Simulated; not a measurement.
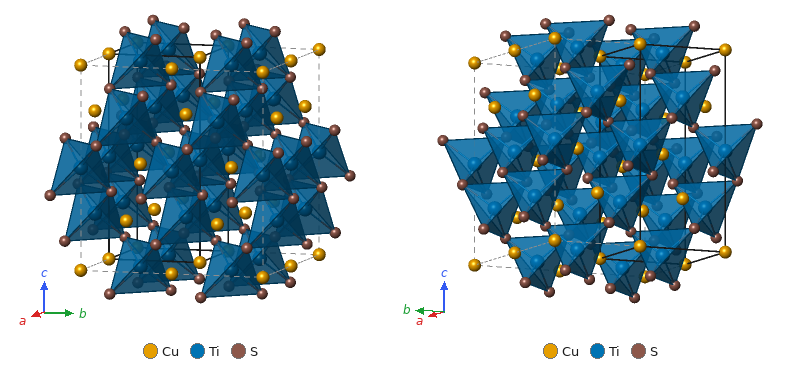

Polyhedra are drawn about Ti (bonds: S–Ti below 2.7 Å); other atoms are plain spheres. Two views of the same piece.

TiCuS2 (space group I-42d, No. 122): the end point of a relaxation with DFT, PAW plane waves, pbe+U; the starting structure was generated, so it need not be a known form of this composition.

Q: What figure surrounds each Ti atom, and what does it share with the other drawn polyhedra?

A: Ti: TiS4 tetrahedron, sharing corners with four neighbours.

Q: How do these polyhedra hang together as a whole?

A: They form a three-dimensional framework of corner-sharing tetrahedra.

Q: How far apart are the centres of linked polyhedra?

A: Centre to centre across a shared corner: 3.93 Å.

The run behind this (8 atoms in its input) took 2.5 min (wall time) on 2 threads of Intel Xeon 6975P-C (Granite Rapids), with a peak memory of 0.71 GiB. The host was shared with other jobs. The program was a development build.
